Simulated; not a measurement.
A series of calculations on Si₆₃N

Part 1: Relaxation

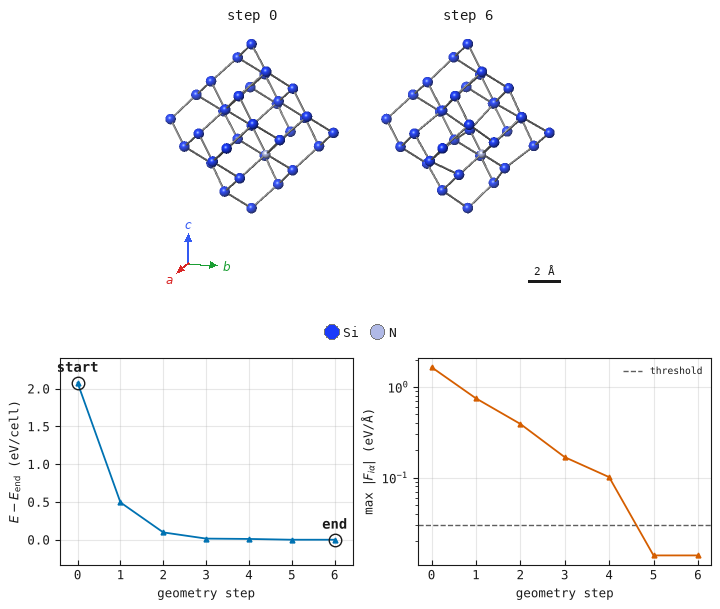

First and last geometry of a relaxation of a defect cell of composition Si$_{63}$N (cell charge +1), with the history of the run. Style: ball-and-stick. Shown: the atoms within 5.8 Å of the atom that moves most (axes of the cell of the calculation (origin shifted)), slightly off an axis.

The calculation used DFT, PBEsol, PAW, plane waves. (plane-wave cutoff 420 eV; k-point mesh 1 × 1 × 1; mesh shifted by (0.25, 0.25, 0.25); no spin polarisation; atoms relaxed in a fixed cell; force threshold 0.03 eV/Å; at most 80 steps)

Question: What do the curves and the structures tell?

Answer: It converged. The largest moves, 0.36 Å, are those of Si atoms. By element the largest moves are Si 0.36 Å, N 0.03 Å. The lattice vectors keep their values. Near-neighbour distances that change, for instance: N–Si 2.387 → 2.021 Å, N–Si 2.339 → 2.023 Å, Si–Si 2.312 → 2.408 Å, Si–Si 2.333 → 2.407 Å. Among the angles between lasting bonds that change: Si–Si–Si 110.6° → 103.2°, Si–Si–Si 108.4° → 115.4°, Si–Si–Si 109.5° → 103.2°. Over 6 geometry steps the energy falls by 2.077 eV per cell of the calculation. The largest force component goes from 1.6 to 0.014 eV/Å. Cost: 6.9 s on 1 × NVIDIA GB300 with 8 threads of Arm Neoverse-V2, peak memory 1.7 GiB.

```tsv
step	E − E(0), meV/atom	largest force component, eV/Å
0	0.00	1.6477
1	-24.74	0.7473
2	-30.95	0.3906
3	-32.23	0.1681
4	-32.30	0.1013
5	-32.46	0.0139
6	-32.46	0.0139
```

Limits of the set-up: the cell is charged, on a uniform background, and energies carry no finite-size correction.

Part 2: Relaxation

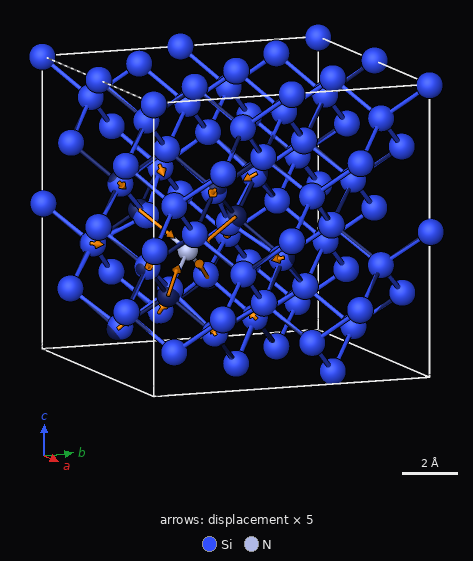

A relaxation of a defect cell of composition Si63N. The starting structure is drawn faded, the final one solid; orange arrows show the displacements, magnified 5 times.

Style: ball-and-stick. Shown: the cell of the calculation (origin shifted), slightly off an axis.

Theory: DFT, PBEsol, PAW, plane waves. Set-up: plane-wave cutoff 420 eV; k-point mesh 1 × 1 × 1; mesh shifted by (0.25, 0.25, 0.25); collinear spin; atoms relaxed in a fixed cell; force threshold 0.03 eV/Å; at most 80 steps.

Q: Which element moves most?

A: Silicon: up to 0.37 Å, against 0.03 Å for nitrogen.

Q: What happened in the run?

A: The largest move is that of a Si atom, 0.37 Å along [−1 −1 −1]. Largest moves by element: Si 0.37 Å, N 0.03 Å. The cell stays as it was. Near-neighbour distances that change, for instance: N–Si 2.390 → 1.996 Å, N–Si 2.387 → 2.030 Å, N–Si 2.339 → 2.032 Å, Si–Si 2.301 → 2.399 Å. Bond angles that change, for instance: Si–Si–Si 111.9° → 103.1°, Si–Si–Si 108.2° → 116.3°, Si–Si–Si 110.8° → 103.4°. Over 6 geometry steps the energy falls by 2.036 eV per cell of the calculation. Largest force component: 1.5 eV/Å at the start, 0.021 eV/Å at the end.

Part 3: Defect

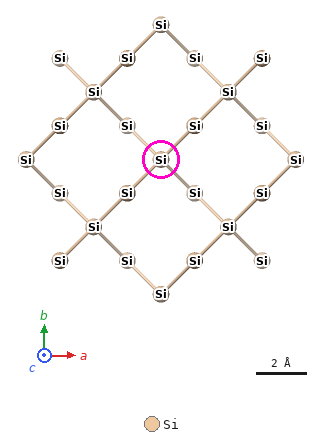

Perfect Si. A ball-and-stick model of the atoms within 6.0 Å of one point, in a slice 4.2 Å thick across the line of sight, seen along the c axis.

The calculation used DFT, PBEsol, PAW, plane waves. Settings: plane-wave cutoff 420 eV; k-point mesh 1 × 1 × 1; mesh shifted by (0.25, 0.25, 0.25); no spin polarisation. Fermi-Dirac smearing of 0.01 eV. A uniform background neutralises the charged cell. The axes drawn are those of the host's conventional cell.

A silicon atom is replaced by nitrogen at the ringed place, in charge state +1. The supercell has 64 sites, and the atoms are relaxed at the host's cell.

### Predict the relaxed surroundings of the defect.

In the host the Si atom has 4 Si at 2.35 Å; the N atom ends with 4 Si at 2.02 to 2.03 Å. Of the host's atoms, a silicon atom moves furthest from its site, by 0.33 Å.

The relaxed defect, seen from the same direction:

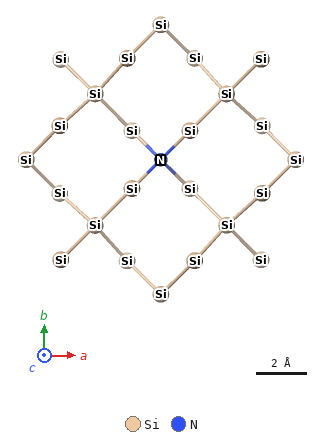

Limits of the set-up: the cell is charged, on a uniform background, and energies carry no finite-size correction.
